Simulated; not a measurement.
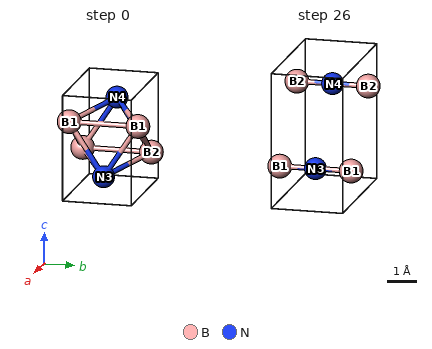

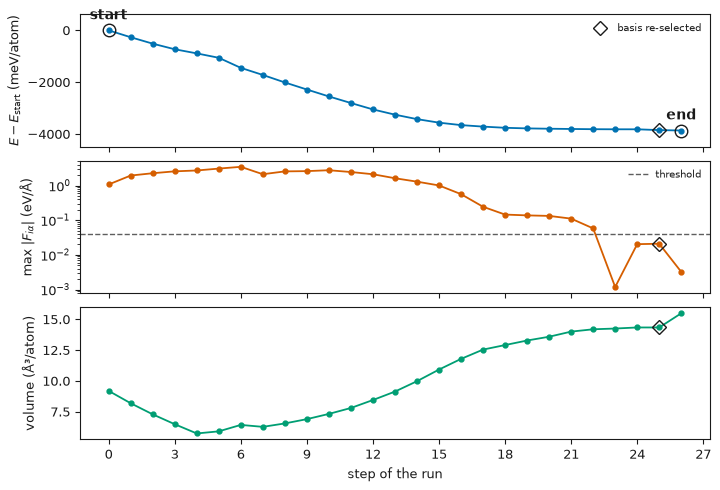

First and last geometry of a relaxation of solid BN (built on the AuCd (B19) type) (coarse preliminary run), with the history of the run. Style: ball-and-stick. Shown: the cell of the calculation, slightly off an axis.

Case: AuCd (B19) type (Pmma, No. 51).

Computed with DFT r2SCAN, scalar-relativistic, plane waves, PAW.

The input:
```yaml
crystal:
  lattice:
    - [3.7900769112, 0.0, 0.0]
    - [0.0, 2.5081391324, 0.0]
    - [0.0, 0.0, 3.8697003757]
  atoms:
    - { symbol: B, position: [0.75, 0.0, 0.687] }
    - { symbol: B, position: [0.25, 0.0, 0.313] }
    - { symbol: "N", position: [0.75, 0.5, 0.188], spin: 0.56 }
    - { symbol: "N", position: [0.25, 0.5, 0.812], spin: 0.56 }
basis:
  ecutwfc: 500
kpoints:
  mp_grid: { grid: [4, 6, 4] }
hamiltonian:
  xc: r2scan
scf:
  occupations: { method: gaussian, width: 0.1 }
  lower_state_search: "off"
output:
  forces: true
  stress: true
  eigenvalues: true
  populations: true
magnetization:
  spin_polarized: true
relax:
  adjacent_minimum: "off"
  f_tol: 0.04
  max_steps: 70
  cell: { stress_tol: 0.4 }
```

Launched with:
```bash
dft run input.yaml --threads 1 --pin off --max-ram 3072MiB --backend cpu --events-out ev --progress --plain --runs-dir out
```

Q: What do the curves and the structures tell?

A: The run was cut off at its time limit before it had confirmed the relaxation, so the last structure need not be the relaxed one. The largest moves relative to the cell, 2.16 Å, are those of B1 and B2. B2 goes along +c. Largest moves by element: B 2.16 Å, N 0.30 Å. Cell: a 3.790 → 4.814 Å (+27.0 %), b 2.508 → 2.605 Å (+3.9 %), c 3.870 → 4.942 Å (+27.7 %). Volume +68.5 %. Near-neighbour distances that change, for instance: B1–N3 2.309 → 5.111 Å, B1–N4 2.323 → 3.690 Å, B1–B2 2.384 → 3.452 Å, B1–N3 (another image) 2.302 → 1.303 Å. The space group (tolerance 0.01 Å) goes from Pmma (No. 51) to Cmmm (No. 65). After 25 accepted moves (26 points after the start) the energy has fallen by 3862 meV per atom. Largest force component: 1.1 eV/Å at the start, 0.0032 eV/Å at the end. Pressure: −34.21 GPa at the start and 1.07 GPa at the end. At 1 point the geometry stayed and the basis and grid were re-selected for the new cell (energy shift of 30.8 meV per atom at most each time). The program noted that the starting moments weren't kept. The run took 6.5 min on 1 thread of Arm Neoverse V2 (shared host), peak memory 0.46 GiB.

```
step  E − E(0), meV/atom  largest force component, eV/Å  pressure, GPa  volume, Å³/atom                      note
   0                0.00                         1.0763         -34.21            9.196                          
   1             -264.87                         1.9473         -33.04            8.193                          
   2             -512.76                         2.2702         -25.70            7.291                          
   3             -728.62                         2.5750          -9.04            6.491                          
   4             -887.63                         2.7258          38.63            5.739                          
   5            -1057.31                         3.0908          40.10            5.910                          
   6            -1445.55                         3.4769          30.49            6.433                          
   7            -1719.25                         2.1260          63.10            6.275                          
   8            -2008.18                         2.5659          50.46            6.553                          
   9            -2280.61                         2.6118          43.36            6.902                          
  10            -2548.18                         2.7711          36.77            7.326                          
  11            -2801.59                         2.4605          33.86            7.808                          
  12            -3048.55                         2.1236          25.60            8.453                          
  13            -3250.45                         1.6282          19.10            9.138                          
  14            -3422.52                         1.2976          12.30            9.982                          
  15            -3558.95                         1.0083           8.60           10.925                          
  16            -3653.00                         0.5657           3.23           11.792                          
  17            -3711.16                         0.2446           0.60           12.547                          
  18            -3756.90                         0.1456           0.66           12.916                          
  19            -3780.06                         0.1379          -0.33           13.284                          
  20            -3792.88                         0.1333          -0.20           13.592                          
  21            -3802.35                         0.1113          -0.43           14.007                          
  22            -3810.89                         0.0581          -0.26           14.196                          
  23            -3814.74                         0.0012           0.04           14.257                          
  24            -3814.85                         0.0204          -0.09           14.344                          
  25            -3845.67                         0.0210           2.30           14.344  same geometry, new basis
  26            -3861.63                         0.0032           1.07           15.495
```
